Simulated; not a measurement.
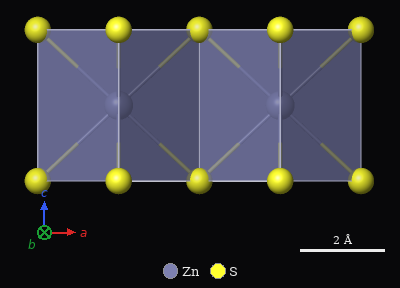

Starting structure of crystalline ZnS2 (a generated structure, set up in P4/mmm) (coarse preliminary run). A polyhedral model of the cell of the calculation, seen along the b axis.

These are results of DFT PBE, scalar-relativistic, plane waves, PAW, not measurements.

Input file:
```yaml
crystal:
  lattice:
    - [3.8888367327, 0.0, 0.0]
    - [0.0, 3.8888367327, 0.0]
    - [0.0, 0.0, 3.6385813947]
  atoms:
    - { symbol: Zn, position: [0.0, 0.0, 0.5] }
    - { symbol: S, position: [0.0, 0.5, 0.0] }
    - { symbol: S, position: [0.5, 0.0, 0.0] }
basis:
  ecutwfc: 420
kpoints:
  mp_grid: { grid: [4, 4, 6] }
hamiltonian:
  xc: pbe
scf:
  occupations: { method: gaussian, width: 0.1 }
  lower_state_search: "off"
output:
  forces: true
  stress: true
  eigenvalues: true
relax:
  adjacent_minimum: "off"
  f_tol: 0.04
  max_steps: 70
  cell: { stress_tol: 0.4 }
```

Command:
```bash
dft run input.yaml --threads 1 --pin off --max-ram 2560MiB --backend cpu --events-out ev --progress --plain --runs-dir out
```

**Predict the outcome.**

Over 1 accepted move (2 points after the start) the energy falls by 1.0 meV per atom. All forces vanish by symmetry, so only the cell relaxes. Pressure: 0.11 GPa at the start and −0.10 GPa at the end. The SCF was repeated once at an unchanged geometry on a basis and grid sized afresh for the cell, which shifted the energy by less than 0.05 meV per atom at most. No atom moves by more than 0.005 Å relative to the cell. The volume changes by +0.2 %, with a = b 3.889 → 3.918 Å (+0.7 %), c 3.639 → 3.592 Å (−1.3 %). Among the contacts that change: Zn1–S2 2.663 → 2.658 Å. The space group stays P4/mmm (No. 123).

History of the run:

| step | E − E(0), meV/atom | pressure, GPa | volume, Å³/atom | note |
| --- | --- | --- | --- | --- |
| 0 | 0.00 | 0.11 | 18.342 |  |
| 1 | -1.02 | -0.10 | 18.380 |  |
| 2 | -1.03 | -0.10 | 18.380 | same geometry, new basis |

The structure at the end:

```
Zn S
1.0
     3.91783    0.00000    0.00000
     0.00000    3.91783    0.00000
     0.00000    0.00000    3.59230
Zn S
1 2
Direct
  0.00000 0.00000 0.50000
  0.00000 0.50000 0.00000
  0.50000 0.00000 0.00000
```

After the run, drawn alike:

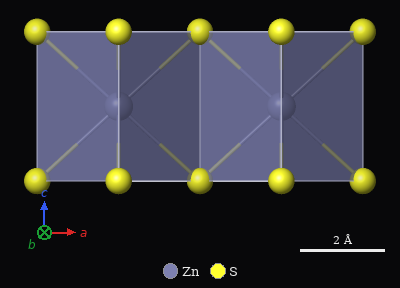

Limits of the set-up: the k-point mesh may be coarse for a cell with partly filled bands.

Time and hardware: the PBE cell relaxation behind this (3 atoms in its input) needed 7.1 s on one thread of Intel Xeon Platinum 8259CL (Skylake/Cascade Lake), with a peak memory of 0.39 GiB. The host was shared with other jobs. The program was a development build.
